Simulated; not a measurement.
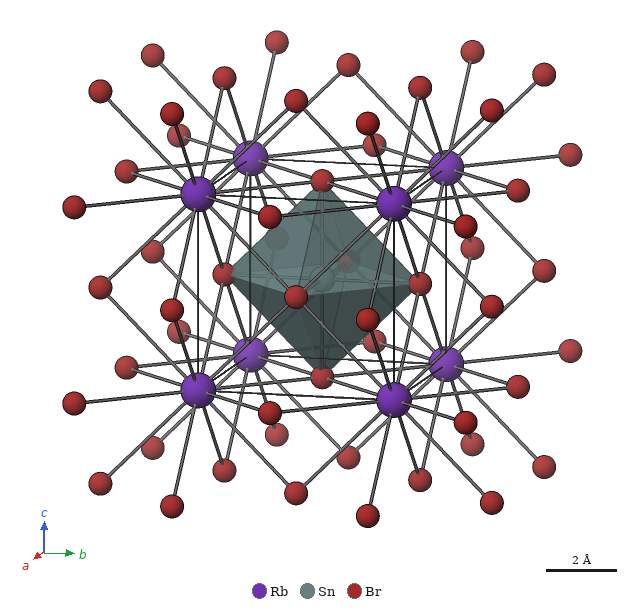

Polyhedral drawing of the structure, looking slightly off an axis. The lines enclose the unit cell; boundary atoms appear with their images. Some neighbours outside the box are added.

RbSnBr3, a = 5.820 Å, b = 5.820 Å, c = 5.733 Å, α = 90.00°, β = 90.00°, γ = 90.00°. Strictly the space group is P4/mmm (No. 123, within 0.01 Å). It is a distorted form of a primitive cubic structure, space group Pm-3m (No. 221) within 0.25 Å: cubic perovskite. It goes back to a structure type filled with these elements by a generator (whether the compound takes this form wasn't checked). The cell was then strained or its atoms displaced on purpose. The program was used for an electronic-structure calculation on it.

This one geometry was computed with an electronic-structure code (DFT, plane waves, PAW) at three levels of theory: HSE06, r2SCAN and PBE. It was relaxed with r2SCAN and then strained.

Question: How does the band gap change with the level of theory?

Answer: PBE: a gap of 0.34 eV, direct; r2SCAN: a gap of 0.51 eV, direct; HSE06: a gap of 0.76 eV, direct.

Question: Collect the results in a table.

Answer:
| level | cutoff (eV) | k-mesh of the run's cell | gap (eV) | pressure (GPa) |
| --- | --- | --- | --- | --- |
| HSE06 | 420 | 4×4×4 | 0.76 | 0.7 |
| r2SCAN | 500 | 4×4×4 | 0.51 | 0.4 |
| PBE | 420 | 4×4×4 | 0.34 | 1.1 |

Gaps are taken on the k-mesh or band path of each run.

Wall times with 5 atoms in the input: PBE single point, 2.6 s; r2SCAN single point, 5.7 s; HSE06 single point, 96 s. They ran on 4 threads of Arm Neoverse V1. Launch command: `dft run input.yaml --threads 4 --pin off --max-ram 4608MiB --backend cpu --events-out ev --progress --plain --runs-dir out`. This isn't a like-for-like benchmark. The hosts were shared, so the times are rough. The program was a development build.
